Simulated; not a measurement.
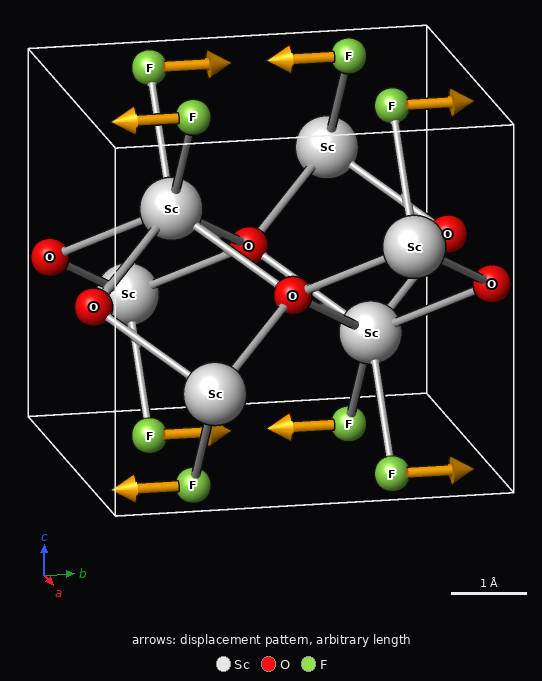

One vibrational mode of solid ScOF (a generated structure) at the zone centre. The orange arrows are the displacements of the atoms (eigenvector over the root of the mass), of arbitrary overall length and sign. A ball-and-stick model of the conventional cell (2 times the calculation's cell), seen slightly off an axis. Lengths and directions refer to the drawn axes.

These are results of DFT PBE, scalar-relativistic, plane waves, PAW, not measurements. Settings: plane-wave cutoff 420 eV; k-point mesh 6 × 6 × 6; occupations fixed; no spin polarisation.

Frequencies are those without the non-analytic (LO–TO) term.

> What mode is this, and where does it lie in the spectrum?

This is the A_u mode at 31.7 meV, optical level 5 of 15, counted from below, silent by symmetry (neither infrared- nor Raman-active). The Sc and O atoms stay at rest; all motion is along b; atoms of one kind move against one another, with no net shift of their sublattice; the O–Sc, F–Sc bond lengths don't change to first order, so for these it is a bending, tilting or sliding motion.

Time and hardware: the PBE phonon run behind this needed 2.6 min (wall time) on 4 threads of AMD EPYC 7R43 (Zen 3), with a peak memory of 1.4 GiB. Launch command: `dft run input.yaml --threads 4 --pin off --max-ram 8192MiB --backend cpu --events-out ev --progress --plain --runs-dir out`. The host was shared with other jobs. The program was a development build.
